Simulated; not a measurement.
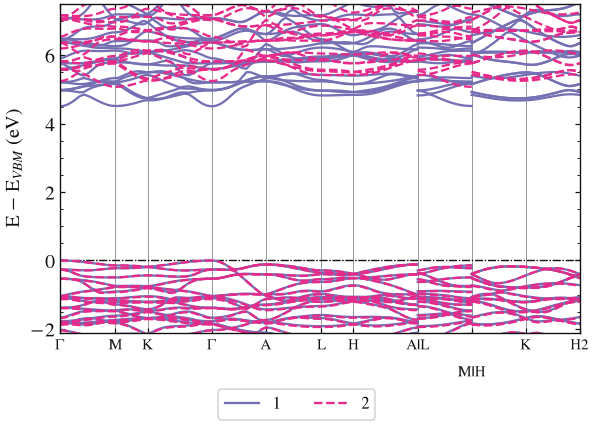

Band structures of CaBr$_{2}$, space group P-31m, 9 atoms in the cell, by two methods on the same cell. Each is counted from its own valence-band top.

Question: Which curve is which? The methods: PBE, r2SCAN.

Answer: 1 is PBE; 2 is r2SCAN. PBE gives a gap of 4.51 eV along the path and r2SCAN gives a gap of 5.08 eV along the path.

Settings. PBE: DFT PBE, scalar-relativistic, plane waves, PAW, no spin polarisation, 6×6×4 k mesh, 420 eV cutoff. r2SCAN: DFT r2SCAN, scalar-relativistic, plane waves, PAW, no spin polarisation, 6×6×4 k mesh, 500 eV cutoff, Gaussian smearing of 0.02 eV.

The structure is an invented one, so it need not be a known or stable phase.

Wall-clock times with 9 atoms in the input: PBE single point, 55 s; r2SCAN single point, 86 s. They ran on 4 threads of Arm Neoverse V1. Each time covers all that its run computed. The hosts were shared with other jobs. The program was a development build.
